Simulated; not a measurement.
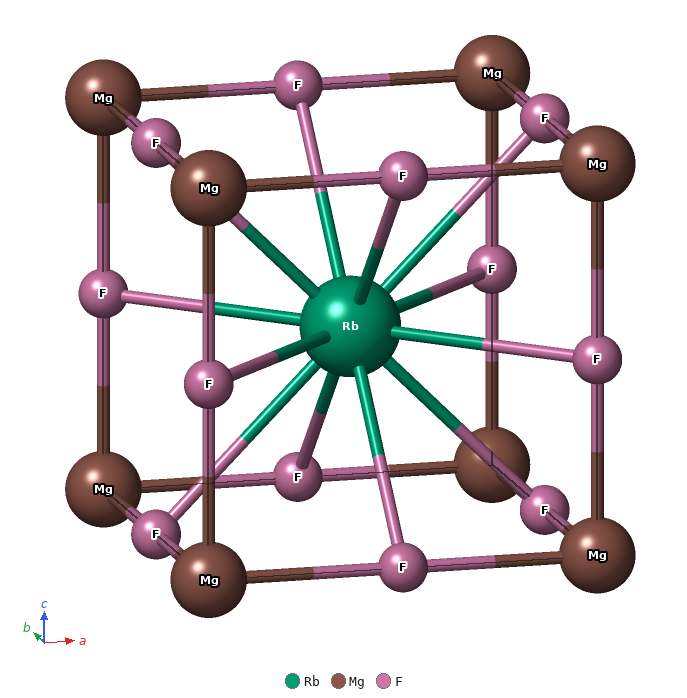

A ball-and-stick rendering, viewed slightly off an axis. Thin lines show the conventional unit cell, with boundary atoms drawn in all their periodic places. Cell: a = 4.06 Å, b = 4.06 Å, c = 4.06 Å, α = 90.00°, β = 90.00°, γ = 90.00°.

The structure was taken from a generated cell, made by putting these elements into a known structure type (the compound may or may not exist in this form). The final geometry of a relaxation with DFT, PAW plane waves, r2SCAN is shown.

**What can be read from this drawing?**

Chemical formula RbMgF3. Space group Pm-3m (No. 221), lattice primitive cubic. In terms of structure types, this is cubic perovskite. Counting shared atoms by their share gives 1 Rb, 1 Mg, 3 F, or 5 atoms. Each Rb has twelve F in a cuboctahedral arrangement at about 2.9 Å. The coordination shell of Mg holds six F in an octahedral arrangement at about 2.0 Å. The neighbours of F are four Rb and two Mg in a distorted octahedral arrangement (about 2.9 Å to Rb, 2.0 Å to Mg). The bonds build a three-dimensional framework.

Setup: DFT, PAW plane waves, r2SCAN; a kinetic-energy cutoff of 500 eV, a 6×6×6 sampling of the Brillouin zone, Fermi-Dirac smearing of 0.1 eV, no spin polarisation.

**What is the band gap, if any?**

An insulator at this level, with a gap of 8.32 eV on the k-mesh.

**State the Bader charges by element.**

Rb +0.89 e; Mg +1.80 e; F -0.90 e.

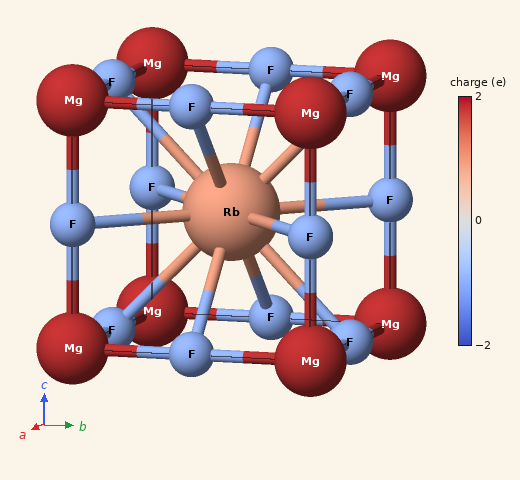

The atoms coloured by those charges. The run's cell of 5 atoms is drawn.

**Do the forces and the stress vanish for this geometry?**

Yes. All forces vanish to within 0.01 eV/Å. The pressure is 0.0 GPa, close to zero.

Run time: the run behind this (5 atoms in its input) took 39 s on 2 threads of Arm Neoverse N1. Launch command: `dft run input.yaml --threads 2 --pin off --max-ram 3584MiB --backend cpu --events-out ev --progress --plain --runs-dir out`. The host was shared with other jobs. The program was a development build.
